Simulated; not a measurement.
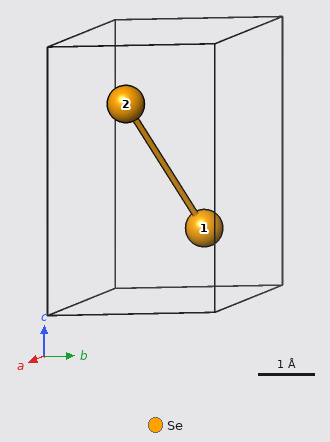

The input geometry (ball-and-stick view of the cell of the calculation, seen slightly off an axis; atoms are numbered from 1 in the order of the input).

**Geometry relaxation, with input and output: Se (part 1 of 2)**

- system: Se (P6₃/mmc, 2 atoms in the cell)
- method: DFT, PBE, PAW with the program's default frozen-core files, scalar-relativistic, no spin polarisation

The structure was built on a prototype by a generator; it need not be a known phase. Its volume is 0.98 times that of the source entry. It belongs to a series of runs on one base structure; here: hcp relaxed under pressure, PAW files. Figures and captions count atoms from 1; the log counts them from 0 in places.

## Log
```
Engine: dft, x86_64-unknown-linux-gnu
Pseudopotentials: kind: paw
Pseudopotential: Se, paw, valence charge 16, recommended cutoff 420 eV (normal), Se.paw
Functional definition: PBE
  parameter kappa = 0.804
  parameter beta = 0.06672455060314922
  exchange = pbe_x(kappa = kappa, mu = beta*pi^2/3)
  correlation = pbe_c(beta = beta)
Crystal: 2 atoms, lattice volume = 39.941 Å³
Basis set: ecut = 420 eV, 785 PW (Γ), exchange–correlation on 48×48×72 points (8 copies of the dense FFT grid, shifted against one another)
Bands: 20, of which v1, the nominal top of the filled ones, is band 16 counted from 1 (15 counted from 0)
Symmetry: 24 space group operations
Space group: P63/mmc (ITA 194), of the structure as read, at distance tolerance 3.4e-5 Å
k-points: 120 of 1568
Non-local potential: Se, projectors of the file, l = 0: 2, l = 1: 2, l = 2: 3, l = 3: 1
PAW form: soft (Blöchl's): semilocal exchange-correlation on the pseudo side does not see the compensation charge
PAW one-centre angular grid: Se, 590 points (default); XC on 64 Gauss nodes
Initial density: superposition of atomic densities (neutral atoms: chi_scale 0, normalization atom), corrected by the library's trained network
Initial wavefunctions: pseudopotential atomic-orbital guess
Functional: x = pbe(κ = 0.804, μ = 0.2195149727645171), c = pbe(β = 0.06672455060314922)
SCF iter   1: F=—  HF=-10936.746296 eV  |F-HF|=—  |Δ(HF+E_count)|=         —  Δρ=2.47e-3  dr2=1.23e-3  ethr=1.77e-3  ⟨swp⟩=5.1  Hψ=10485  notcnv=0
preconditioner: auto → Kerker (q_TF=auto, 2.629 Å⁻¹)  [metal: Δε(μ)=0.006 eV  Ē_g=11.125 eV  σ=0.100 eV  W_gap=0.02  n_scr=10 (ndim 8)  ℏωp=20.4 eV  f_vac=0.000  D(μ)=1.53/eV (n_scr^D=10)]
SCF iter   2: F=—  HF=-10936.746938 eV  |F-HF|=—  |Δ(HF+E_count)|=   6.42e-4  Δρ=1.56e-3  dr2=5.71e-4  ethr=3.86e-6  ⟨swp⟩=2.0  Hψ=3947  notcnv=0
SCF iter   3: F=—  HF=-10936.747484 eV  |F-HF|=—  |Δ(HF+E_count)|=   5.46e-4  Δρ=1.95e-4  dr2=8.24e-6  ethr=1.78e-6  ⟨swp⟩=3.0  Hψ=4763  notcnv=0
SCF iter   4: F=—  HF=-10936.747464 eV  |F-HF|=—  |Δ(HF+E_count)|=   2.01e-5  Δρ=1.09e-4  dr2=4.93e-6  ethr=2.58e-8  ⟨swp⟩=2.0  Hψ=4384  notcnv=0
SCF iter   5: F=—  HF=-10936.747466 eV  |F-HF|=—  |Δ(HF+E_count)|=   1.81e-6  Δρ=6.02e-5  dr2=1.96e-6  ethr=1.54e-8  ⟨swp⟩=1.0  Hψ=2403  notcnv=0
SCF iter   6: F=—  HF=-10936.747466 eV  |F-HF|=—  |Δ(HF+E_count)|=   8.04e-9  Δρ=1.79e-5  dr2=1.87e-7  ethr=6.13e-9  ⟨swp⟩=3.0  Hψ=4367  notcnv=0
SCF iter   7: F=-10936.747466 eV  HF=-10936.747466 eV  |F-HF|=2.08e-9  |Δ(HF+E_count)|=   3.65e-8  Δρ=2.84e-6  dr2=3.72e-9  ethr=3.13e-10  ⟨swp⟩=4.4  Hψ=9302  notcnv=0
SCF 1 converged in 7 iterations: F = -10936.747466 eV  dr2 = 3.72e-9
  greatest PAW one-centre occupation: 1.000 electrons in one spin orbital (limit 2), on the Se atom at site 1 (counted from 0), in its partial waves of l = 2
relax step   1: F+E_penalty+E_count = -10936.74746595 eV  Δ(F+E_penalty+E_count) = +0.000e0 eV  max|allowed force component| = 1.156e-17 eV/Å  Δτ_max = 0.0000 Å  P = +1.715 GPa  Ω = 39.941 Å³  (7 SCF iters, dr2 threshold 1.00e-7 eV, accepted)
Crystal: 2 atoms, lattice volume = 40.001 Å³
Basis set: ecut = 420 eV, 783 PW (Γ), exchange–correlation on 48×48×72 points (8 copies of the dense FFT grid, shifted against one another)
Initial density: handed on by an earlier stage of this run
Initial wavefunctions: those handed on with the density
iter 1 solved again at ethr=1.22e-5 eV; its pass at ethr=3.10e-3 eV (dr2=3.89e-3 eV) is discarded
SCF iter   1: F=—  HF=-10936.857193 eV  |F-HF|=—  |Δ(HF+E_count)|=         —  Δρ=3.56e-3  dr2=2.91e-3  ethr=1.22e-5  ⟨swp⟩=2.1  Hψ=16354  notcnv=0
preconditioner: auto → none  [metal: Δε(μ)=0.026 eV  Ē_g=11.106 eV  σ=0.100 eV  W_gap=0.07  n_scr=8 (ndim 8)  ℏωp=20.3 eV  f_vac=0.000  D(μ)=1.38/eV (n_scr^D=8)]
SCF iter   2: F=—  HF=-10936.856926 eV  |F-HF|=—  |Δ(HF+E_count)|=   2.67e-4  Δρ=1.53e-3  dr2=4.94e-4  ethr=9.08e-6  ⟨swp⟩=1.0  Hψ=2403  notcnv=0
SCF iter   3: F=—  HF=-10936.857011 eV  |F-HF|=—  |Δ(HF+E_count)|=   8.50e-5  Δρ=1.87e-4  dr2=1.09e-5  ethr=1.54e-6  ⟨swp⟩=2.0  Hψ=3058  notcnv=0
SCF iter   4: F=—  HF=-10936.857025 eV  |F-HF|=—  |Δ(HF+E_count)|=   1.43e-5  Δρ=6.80e-5  dr2=1.91e-6  ethr=3.41e-8  ⟨swp⟩=2.0  Hψ=4155  notcnv=0
iter 5 did not close the SCF: its close was put off for the readings that it lacked (scf_convergence_deferred on its scf_iter line)
SCF iter   5: F=-10936.857025 eV  HF=-10936.857025 eV  |F-HF|=2.94e-8  |Δ(HF+E_count)|=   6.42e-7  Δρ=1.22e-5  dr2=6.23e-8  ethr=5.98e-9  ⟨swp⟩=2.0  Hψ=2801  notcnv=0
SCF iter   6: F=-10936.857025 eV  HF=-10936.857025 eV  |F-HF|=6.38e-10  |Δ(HF+E_count)|=   1.49e-8  Δρ=7.22e-7  dr2=2.40e-10  ethr=1.95e-10  ⟨swp⟩=3.1  Hψ=9235  notcnv=0
SCF 2 converged in 6 iterations: F = -10936.857025 eV  dr2 = 2.40e-10
relax step   2: F+E_penalty+E_count = -10936.85702465 eV  Δ(F+E_penalty+E_count) = -1.096e-1 eV  max|allowed force component| = 2.313e-17 eV/Å  Δτ_max = 0.0000 Å  P = +1.505 GPa  Ω = 40.001 Å³  energy of the carried Pulay correction = -1.042e-6 eV  (6 SCF iters, dr2 threshold 2.00e-7 eV, accepted)
Crystal: 2 atoms, lattice volume = 39.699 Å³
iter 1 solved again at ethr=8.07e-6 eV; its pass at ethr=3.10e-3 eV (dr2=2.58e-3 eV) is discarded
SCF iter   1: F=—  HF=-10936.991251 eV  |F-HF|=—  |Δ(HF+E_count)|=         —  Δρ=3.32e-3  dr2=2.62e-3  ethr=8.07e-6  ⟨swp⟩=2.2  Hψ=18539  notcnv=0
preconditioner: auto → none  [metal: Δε(μ)=0.006 eV  Ē_g=11.172 eV  σ=0.100 eV  W_gap=0.01  n_scr=8 (ndim 8)  ℏωp=20.4 eV  f_vac=0.000  D(μ)=1.41/eV (n_scr^D=8)]
SCF iter   2: F=—  HF=-10936.991288 eV  |F-HF|=—  |Δ(HF+E_count)|=   3.63e-5  Δρ=1.56e-3  dr2=5.59e-4  ethr=8.07e-6  ⟨swp⟩=1.0  Hψ=2400  notcnv=0
SCF iter   3: F=—  HF=-10936.991425 eV  |F-HF|=—  |Δ(HF+E_count)|=   1.37e-4  Δρ=1.94e-4  dr2=9.44e-6  ethr=1.75e-6  ⟨swp⟩=2.0  Hψ=3151  notcnv=0
SCF iter   4: F=—  HF=-10936.991427 eV  |F-HF|=—  |Δ(HF+E_count)|=   2.03e-6  Δρ=3.81e-5  dr2=2.80e-7  ethr=2.95e-8  ⟨swp⟩=2.0  Hψ=4332  notcnv=0
iter 5 did not close the SCF: its close was put off for the readings that it lacked (scf_convergence_deferred on its scf_iter line)
SCF iter   5: F=-10936.991427 eV  HF=-10936.991427 eV  |F-HF|=3.96e-9  |Δ(HF+E_count)|=   1.61e-7  Δρ=7.02e-6  dr2=1.65e-8  ethr=8.74e-10  ⟨swp⟩=2.7  Hψ=4209  notcnv=0
SCF iter   6: F=-10936.991427 eV  HF=-10936.991427 eV  |F-HF|=2.56e-10  |Δ(HF+E_count)|=   1.68e-9  Δρ=9.14e-7  dr2=1.94e-10  ethr=5.15e-11  ⟨swp⟩=2.9  Hψ=9805  notcnv=0
SCF 3 converged in 6 iterations: F = -10936.991427 eV  dr2 = 1.94e-10
relax step   3: F+E_penalty+E_count = -10936.99142708 eV  Δ(F+E_penalty+E_count) = -1.344e-1 eV  max|allowed force component| = 2.544e-17 eV/Å  Δτ_max = 0.0000 Å  P = +2.762 GPa  Ω = 39.699 Å³  energy of the carried Pulay correction = +2.200e-5 eV  (6 SCF iters, dr2 threshold 2.00e-7 eV, accepted)
Crystal: 2 atoms, lattice volume = 39.607 Å³
Basis set: ecut = 420 eV, 747 PW (Γ), exchange–correlation on 48×48×72 points (8 copies of the dense FFT grid, shifted against one another)
iter 1 solved again at ethr=1.10e-5 eV; its pass at ethr=3.10e-3 eV (dr2=3.52e-3 eV) is discarded
SCF iter   1: F=—  HF=-10937.149242 eV  |F-HF|=—  |Δ(HF+E_count)|=         —  Δρ=3.55e-3  dr2=3.56e-3  ethr=1.10e-5  ⟨swp⟩=2.1  Hψ=18658  notcnv=0
preconditioner: auto → none  [metal: Δε(μ)=0.030 eV  Ē_g=11.268 eV  σ=0.100 eV  W_gap=0.07  n_scr=8 (ndim 8)  ℏωp=20.4 eV  f_vac=0.000  D(μ)=1.41/eV (n_scr^D=8)]
SCF iter   2: F=—  HF=-10937.149156 eV  |F-HF|=—  |Δ(HF+E_count)|=   8.59e-5  Δρ=1.70e-3  dr2=7.74e-4  ethr=1.10e-5  ⟨swp⟩=1.0  Hψ=2400  notcnv=0
SCF iter   3: F=—  HF=-10937.149323 eV  |F-HF|=—  |Δ(HF+E_count)|=   1.67e-4  Δρ=2.63e-4  dr2=1.81e-5  ethr=2.42e-6  ⟨swp⟩=2.0  Hψ=3158  notcnv=0
SCF iter   4: F=—  HF=-10937.149319 eV  |F-HF|=—  |Δ(HF+E_count)|=   4.38e-6  Δρ=5.28e-5  dr2=5.93e-7  ethr=5.66e-8  ⟨swp⟩=2.0  Hψ=4319  notcnv=0
iter 5 did not close the SCF: its close was put off for the readings that it lacked (scf_convergence_deferred on its scf_iter line)
SCF iter   5: F=-10937.149319 eV  HF=-10937.149319 eV  |F-HF|=1.30e-8  |Δ(HF+E_count)|=   3.18e-7  Δρ=1.27e-5  dr2=3.68e-8  ethr=1.85e-9  ⟨swp⟩=2.1  Hψ=3716  notcnv=0
SCF iter   6: F=-10937.149319 eV  HF=-10937.149319 eV  |F-HF|=1.67e-10  |Δ(HF+E_count)|=   1.43e-8  Δρ=1.72e-6  dr2=1.02e-9  ethr=1.15e-10  ⟨swp⟩=3.2  Hψ=10500  notcnv=0
SCF 4 converged in 6 iterations: F = -10937.149319 eV  dr2 = 1.02e-9
relax step   4: F+E_penalty+E_count = -10937.14931888 eV  Δ(F+E_penalty+E_count) = -1.579e-1 eV  max|allowed force component| = 3.238e-17 eV/Å  Δτ_max = 0.0000 Å  P = +4.412 GPa  Ω = 39.607 Å³  energy of the carried Pulay correction = +3.108e-5 eV  (6 SCF iters, dr2 threshold 2.00e-7 eV, accepted)
Crystal: 2 atoms, lattice volume = 41.272 Å³
Basis set: ecut = 420 eV, 805 PW (Γ), exchange–correlation on 48×48×72 points (8 copies of the dense FFT grid, shifted against one another)
iter 1 solved again at ethr=8.15e-6 eV; its pass at ethr=3.10e-3 eV (dr2=2.61e-3 eV) is discarded
SCF iter   1: F=—  HF=-10937.344467 eV  |F-HF|=—  |Δ(HF+E_count)|=         —  Δρ=2.64e-3  dr2=2.45e-3  ethr=8.15e-6  ⟨swp⟩=2.8  Hψ=19235  notcnv=0
preconditioner: auto → none  [metal: Δε(μ)=0.005 eV  Ē_g=11.194 eV  σ=0.100 eV  W_gap=0.01  n_scr=8 (ndim 8)  ℏωp=20.0 eV  f_vac=0.000  D(μ)=1.19/eV (n_scr^D=8)]
SCF iter   2: F=—  HF=-10937.344369 eV  |F-HF|=—  |Δ(HF+E_count)|=   9.85e-5  Δρ=1.25e-3  dr2=4.85e-4  ethr=7.67e-6  ⟨swp⟩=1.0  Hψ=2401  notcnv=0
SCF iter   3: F=—  HF=-10937.344489 eV  |F-HF|=—  |Δ(HF+E_count)|=   1.20e-4  Δρ=1.80e-4  dr2=8.62e-6  ethr=1.52e-6  ⟨swp⟩=2.9  Hψ=4397  notcnv=0
SCF iter   4: F=—  HF=-10937.344488 eV  |F-HF|=—  |Δ(HF+E_count)|=   5.98e-7  Δρ=4.40e-5  dr2=4.33e-7  ethr=2.69e-8  ⟨swp⟩=2.0  Hψ=4342  notcnv=0
iter 5 did not close the SCF: its close was put off for the readings that it lacked (scf_convergence_deferred on its scf_iter line)
SCF iter   5: F=-10937.344488 eV  HF=-10937.344489 eV  |F-HF|=3.36e-8  |Δ(HF+E_count)|=   2.56e-7  Δρ=1.23e-5  dr2=6.34e-8  ethr=1.35e-9  ⟨swp⟩=2.0  Hψ=4355  notcnv=0
SCF iter   6: F=-10937.344489 eV  HF=-10937.344489 eV  |F-HF|=1.73e-9  |Δ(HF+E_count)|=   2.05e-8  Δρ=2.97e-6  dr2=3.36e-9  ethr=1.98e-10  ⟨swp⟩=4.5  Hψ=11940  notcnv=0
SCF 5 converged in 6 iterations: F = -10937.344489 eV  dr2 = 3.36e-9
relax step   5: F+E_penalty+E_count = -10937.34448850 eV  Δ(F+E_penalty+E_count) = -1.952e-1 eV  max|allowed force component| = 4.626e-18 eV/Å  Δτ_max = 0.0000 Å  P = +2.910 GPa  Ω = 41.272 Å³  energy of the carried Pulay correction = -7.408e-5 eV  (6 SCF iters, dr2 threshold 2.00e-7 eV, accepted)
Crystal: 2 atoms, lattice volume = 41.557 Å³
Basis set: ecut = 420 eV, 787 PW (Γ), exchange–correlation on 48×48×72 points (8 copies of the dense FFT grid, shifted against one another)
iter 1 solved again at ethr=1.20e-5 eV; its pass at ethr=3.10e-3 eV (dr2=3.83e-3 eV) is discarded
SCF iter   1: F=—  HF=-10937.402597 eV  |F-HF|=—  |Δ(HF+E_count)|=         —  Δρ=3.07e-3  dr2=3.53e-3  ethr=1.20e-5  ⟨swp⟩=2.2  Hψ=18888  notcnv=0
preconditioner: auto → none  [metal: Δε(μ)=0.033 eV  Ē_g=11.299 eV  σ=0.100 eV  W_gap=0.08  n_scr=8 (ndim 8)  ℏωp=20.0 eV  f_vac=0.000  D(μ)=1.06/eV (n_scr^D=8)]
SCF iter   2: F=—  HF=-10937.401950 eV  |F-HF|=—  |Δ(HF+E_count)|=   6.48e-4  Δρ=1.28e-3  dr2=5.25e-4  ethr=1.10e-5  ⟨swp⟩=2.1  Hψ=3106  notcnv=0
SCF iter   3: F=—  HF=-10937.401963 eV  |F-HF|=—  |Δ(HF+E_count)|=   1.29e-5  Δρ=1.74e-4  dr2=7.73e-6  ethr=1.64e-6  ⟨swp⟩=2.9  Hψ=4624  notcnv=0
SCF iter   4: F=—  HF=-10937.401980 eV  |F-HF|=—  |Δ(HF+E_count)|=   1.72e-5  Δρ=5.14e-5  dr2=6.22e-7  ethr=2.42e-8  ⟨swp⟩=2.0  Hψ=4327  notcnv=0
iter 5 did not close the SCF: its close was put off for the readings that it lacked (scf_convergence_deferred on its scf_iter line)
SCF iter   5: F=-10937.401980 eV  HF=-10937.401980 eV  |F-HF|=5.55e-9  |Δ(HF+E_count)|=   3.65e-7  Δρ=2.84e-6  dr2=2.61e-9  ethr=1.94e-9  ⟨swp⟩=2.0  Hψ=4357  notcnv=0
SCF iter   6: F=-10937.401980 eV  HF=-10937.401980 eV  |F-HF|=5.46e-12  |Δ(HF+E_count)|=  6.18e-11  Δρ=6.97e-7  dr2=8.27e-11  ethr=8.14e-12  ⟨swp⟩=2.8  Hψ=11741  notcnv=0
SCF 6 converged in 6 iterations: F = -10937.401980 eV  dr2 = 8.27e-11
relax step   6: F+E_penalty+E_count = -10937.40198018 eV  Δ(F+E_penalty+E_count) = -5.749e-2 eV  max|allowed force component| = 4.626e-18 eV/Å  Δτ_max = 0.0000 Å  P = +4.728 GPa  Ω = 41.557 Å³  energy of the carried Pulay correction = -8.859e-5 eV  (6 SCF iters, dr2 threshold 2.00e-7 eV, accepted)
Crystal: 2 atoms, lattice volume = 42.972 Å³
Basis set: ecut = 420 eV, 835 PW (Γ), exchange–correlation on 48×48×72 points (8 copies of the dense FFT grid, shifted against one another)
iter 1 solved again at ethr=1.43e-6 eV; its pass at ethr=3.10e-3 eV (dr2=4.56e-4 eV) is discarded
SCF iter   1: F=—  HF=-10937.430775 eV  |F-HF|=—  |Δ(HF+E_count)|=         —  Δρ=9.89e-4  dr2=4.59e-4  ethr=1.43e-6  ⟨swp⟩=3.1  Hψ=17322  notcnv=0
preconditioner: auto → Kerker (q_TF=auto, 2.597 Å⁻¹)  [metal: Δε(μ)=0.061 eV  Ē_g=11.115 eV  σ=0.100 eV  W_gap=0.15  n_scr=20 (ndim 8)  ℏωp=19.6 eV  f_vac=0.004  D(μ)=1.08/eV (n_scr^D=8)]
SCF iter   2: F=—  HF=-10937.430695 eV  |F-HF|=—  |Δ(HF+E_count)|=   8.00e-5  Δρ=6.66e-4  dr2=2.25e-4  ethr=1.43e-6  ⟨swp⟩=2.0  Hψ=3575  notcnv=0
SCF iter   3: F=—  HF=-10937.430688 eV  |F-HF|=—  |Δ(HF+E_count)|=   7.41e-6  Δρ=2.20e-4  dr2=2.67e-5  ethr=7.03e-7  ⟨swp⟩=2.0  Hψ=3120  notcnv=0
SCF iter   4: F=—  HF=-10937.430708 eV  |F-HF|=—  |Δ(HF+E_count)|=   2.08e-5  Δρ=7.63e-5  dr2=2.09e-6  ethr=8.35e-8  ⟨swp⟩=2.0  Hψ=3183  notcnv=0
SCF iter   5: F=-10937.430711 eV  HF=-10937.430711 eV  |F-HF|=1.26e-7  |Δ(HF+E_count)|=   2.21e-6  Δρ=1.84e-5  dr2=1.65e-7  ethr=6.25e-10  ⟨swp⟩=6.0  Hψ=14561  notcnv=0
SCF 7 converged in 5 iterations: F = -10937.430711 eV  dr2 = 1.65e-7
relax step   7: F+E_penalty+E_count = -10937.43071076 eV  Δ(F+E_penalty+E_count) = -2.873e-2 eV  max|allowed force component| = 1.214e-17 eV/Å  Δτ_max = 0.0000 Å  P = +1.653 GPa  Ω = 42.972 Å³  energy of the carried Pulay correction = -1.743e-4 eV  (5 SCF iters, dr2 threshold 2.00e-7 eV, accepted)
Crystal: 2 atoms, lattice volume = 43.040 Å³
Basis set: ecut = 420 eV, 841 PW (Γ), exchange–correlation on 48×48×72 points (8 copies of the dense FFT grid, shifted against one another)
iter 1 solved again at ethr=2.28e-8 eV; its pass at ethr=3.10e-3 eV (dr2=7.29e-6 eV) is discarded
SCF iter   1: F=—  HF=-10937.431436 eV  |F-HF|=—  |Δ(HF+E_count)|=         —  Δρ=7.84e-5  dr2=1.78e-6  ethr=2.28e-8  ⟨swp⟩=3.1  Hψ=15709  notcnv=0
preconditioner: auto → Kerker (q_TF=auto, 2.597 Å⁻¹)  [metal: Δε(μ)=0.049 eV  Ē_g=11.113 eV  σ=0.100 eV  W_gap=0.12  n_scr=20 (ndim 8)  ℏωp=19.6 eV  f_vac=0.002  D(μ)=1.09/eV (n_scr^D=8)]
SCF iter   2: F=—  HF=-10937.431454 eV  |F-HF|=—  |Δ(HF+E_count)|=   1.84e-5  Δρ=4.79e-5  dr2=7.37e-7  ethr=5.56e-9  ⟨swp⟩=2.2  Hψ=3411  notcnv=0
SCF iter   3: F=-10937.431454 eV  HF=-10937.431454 eV  |F-HF|=5.58e-9  |Δ(HF+E_count)|=   5.45e-8  Δρ=7.13e-6  dr2=2.31e-8  ethr=1.27e-10  ⟨swp⟩=5.8  Hψ=14205  notcnv=0
SCF 8 converged in 3 iterations: F = -10937.431454 eV  dr2 = 2.31e-8
relax step   8: F+E_penalty+E_count = -10937.43145449 eV  Δ(F+E_penalty+E_count) = -7.437e-4 eV  max|allowed force component| = 6.939e-18 eV/Å  Δτ_max = 0.0000 Å  P = +1.592 GPa  Ω = 43.040 Å³  energy of the carried Pulay correction = -1.782e-4 eV  (3 SCF iters, dr2 threshold 4.06e-8 eV, accepted)
Basis set: ecut = 420 eV, 841 PW (Γ), exchange–correlation on 50×50×54 points (8 copies of the dense FFT grid, shifted against one another)
Initial wavefunctions: pseudopotential atomic-orbital guess (no wavefunctions were taken with the density)
iter 1 solved again at ethr=1.63e-7 eV; its pass at ethr=3.10e-3 eV (dr2=5.22e-5 eV) is discarded
SCF iter   1: F=—  HF=-10937.434290 eV  |F-HF|=—  |Δ(HF+E_count)|=         —  Δρ=1.92e-3  dr2=4.50e-5  ethr=1.63e-7  ⟨swp⟩=2.1  Hψ=16052  notcnv=0
preconditioner: auto → Kerker (q_TF=auto, 2.597 Å⁻¹)  [metal: Δε(μ)=0.049 eV  Ē_g=11.110 eV  σ=0.100 eV  W_gap=0.12  n_scr=20 (ndim 8)  ℏωp=19.6 eV  f_vac=0.002  D(μ)=1.09/eV (n_scr^D=8)]
SCF iter   2: F=—  HF=-10937.438792 eV  |F-HF|=—  |Δ(HF+E_count)|=   4.50e-3  Δρ=9.82e-4  dr2=1.55e-5  ethr=1.41e-7  ⟨swp⟩=2.0  Hψ=4336  notcnv=0
SCF iter   3: F=—  HF=-10937.440200 eV  |F-HF|=—  |Δ(HF+E_count)|=   1.41e-3  Δρ=3.40e-4  dr2=2.96e-6  ethr=4.85e-8  ⟨swp⟩=1.3  Hψ=2449  notcnv=0
SCF iter   4: F=—  HF=-10937.440384 eV  |F-HF|=—  |Δ(HF+E_count)|=   1.84e-4  Δρ=2.25e-5  dr2=1.27e-7  ethr=9.24e-9  ⟨swp⟩=2.0  Hψ=2947  notcnv=0
SCF iter   5: F=—  HF=-10937.440385 eV  |F-HF|=—  |Δ(HF+E_count)|=   4.25e-7  Δρ=3.31e-6  dr2=8.47e-9  ethr=3.96e-10  ⟨swp⟩=2.5  Hψ=3778  notcnv=0
SCF iter   6: F=—  HF=-10937.440385 eV  |F-HF|=—  |Δ(HF+E_count)|=   2.12e-9  Δρ=1.48e-6  dr2=1.47e-9  ethr=2.65e-11  ⟨swp⟩=2.6  Hψ=4030  notcnv=0
SCF iter   7: F=—  HF=-10937.440385 eV  |F-HF|=—  |Δ(HF+E_count)|=  7.37e-10  Δρ=2.28e-7  dr2=2.71e-11  ethr=4.58e-12  ⟨swp⟩=2.0  Hψ=3133  notcnv=0
SCF iter   8: F=-10937.440385 eV  HF=-10937.440385 eV  |F-HF|=1.82e-12  |Δ(HF+E_count)|=  2.18e-11  Δρ=6.43e-8  dr2=1.83e-12  ethr=1.00e-12  ⟨swp⟩=5.0  Hψ=10143  notcnv=0
SCF 9 converged in 8 iterations: F = -10937.440385 eV  dr2 = 1.83e-12
```

Cost: the run behind this (2 atoms in its input) took 35 s of wall time on one thread of Intel Xeon 6975P-C (Granite Rapids), with a peak memory of 0.46 GiB. Command: `dft run input.yaml --threads 1 --pin off --max-ram 3584MiB --backend cpu --events-out ev --progress --plain --runs-dir out`. The host was shared, and the program was a development build.
